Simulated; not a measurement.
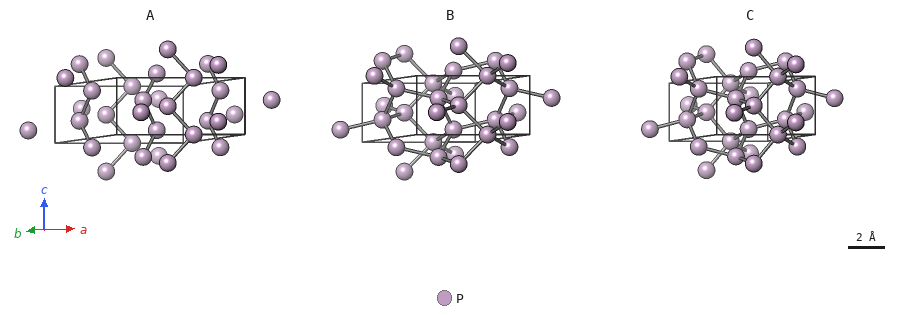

3 geometries from one relaxation of solid P (a generated structure, set up in P6_122) (coarse preliminary run), in shuffled order. A ball-and-stick model of the cell of the calculation, seen from a free direction.

The calculation used DFT PBE, scalar-relativistic, plane waves, PAW. Settings: plane-wave cutoff 420 eV; k-point mesh 6 × 6 × 6; occupations gaussian; smearing width 0.1 eV; no spin polarisation; cell and atoms relaxed; force threshold 0.04 eV/Å; at most 70 steps.

### Put them in the order of the run, from the start to the converged end.

C, B, A. They are steps 0, 4, 14, at +573 meV per atom, +166 meV per atom relative to the last. The energy falls by 573 meV per atom in 11 accepted moves (14 points after the start). Largest force component: 1.2 eV/Å at the start, 0.033 eV/Å at the end. Pressure: 27.23 GPa at the start and 0.18 GPa at the end. The line search rejected the trial step at point 7 of the run, counted from 0. The SCF was repeated twice at an unchanged geometry on a basis and grid sized afresh for the cell, which shifted the energy by 48.3 meV per atom at most. The largest moves relative to the cell, 0.15 Å, are those of P atoms. The drawn cell changes as follows: a = b 5.533 → 7.203 Å (+30.2 %), c 3.263 → 3.194 Å (−2.1 %); the volume changes by +65.9 %. Near-neighbour distances that change, for instance: P–P 2.158 → 2.922 Å, P–P 2.122 → 2.162 Å. Near contacts open: P–P (2.16 → 2.92 Å). Bond angles that change, for instance: P–P–P 100.5° → 95.2°. The space group stays P6_122 (No. 178).

The PBE cell relaxation behind this (6 atoms in its input) took 2 min of wall time on one thread of Arm Neoverse V1, with a peak memory of 0.37 GiB. Command: `dft run input.yaml --threads 1 --pin off --max-ram 2560MiB --backend cpu --events-out ev --progress --plain --runs-dir out`. The host was shared, and the program was a development build.
